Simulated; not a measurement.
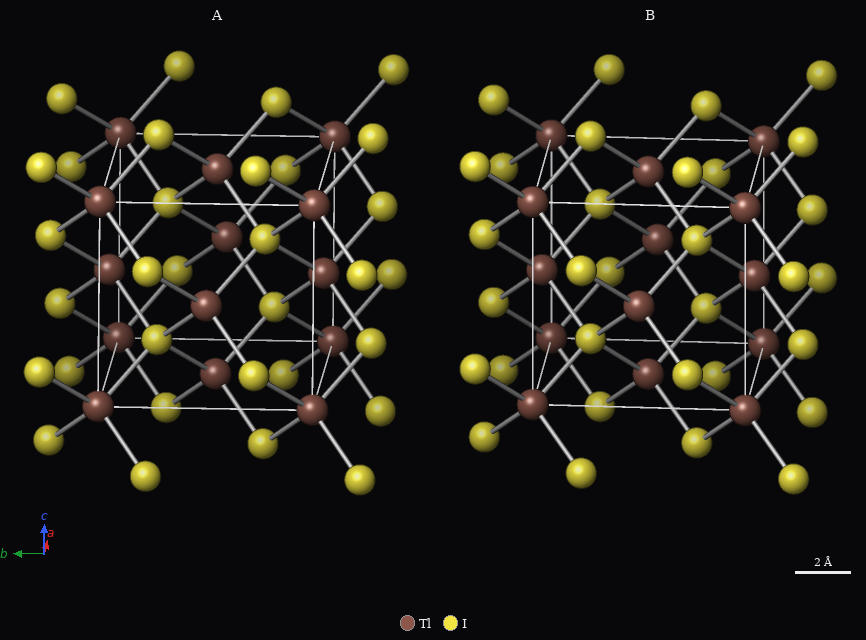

Two geometries of a crystal of TlI (built on the zincblende type) at its r2SCAN-relaxed geometry: one is the relaxed structure, the other was perturbed away from it. A ball-and-stick model of the conventional cell (4 times the calculation's cell), seen from a free direction. Lengths and directions refer to the drawn axes.

Method: DFT, r2SCAN, plane waves, PAW. Settings: plane-wave cutoff 500 eV; k-point mesh 6 × 6 × 6; occupations fixed; no spin polarisation.

Which one is perturbed?

Answer. Structure A is the perturbed one. The cell is strained by +2.5 % along [1 −1 1] and none across it (volume +2.5 %). The atoms were relaxed with r2SCAN under that strain, and this is a single point on that geometry. Some distances before and after: I–Tl 3.415 → 3.437 to 3.464 Å. The space group (tolerance 0.01 Å) goes from F-43m (No. 216) to R3m (No. 160). The energy rises by 1.1 meV per atom. The pressure goes from 0.0 to −0.2 GPa. The forces stay under 0.01 eV/Å.

Cost: of two timed runs behind this (r2SCAN single point; inputs of 2 atoms), the shorter took 1.4 s of wall time and the longer 2.1 s, on 4 threads of AMD EPYC 9R45 (Zen 5). The hosts were shared, so the times are rough. The program was a development build.
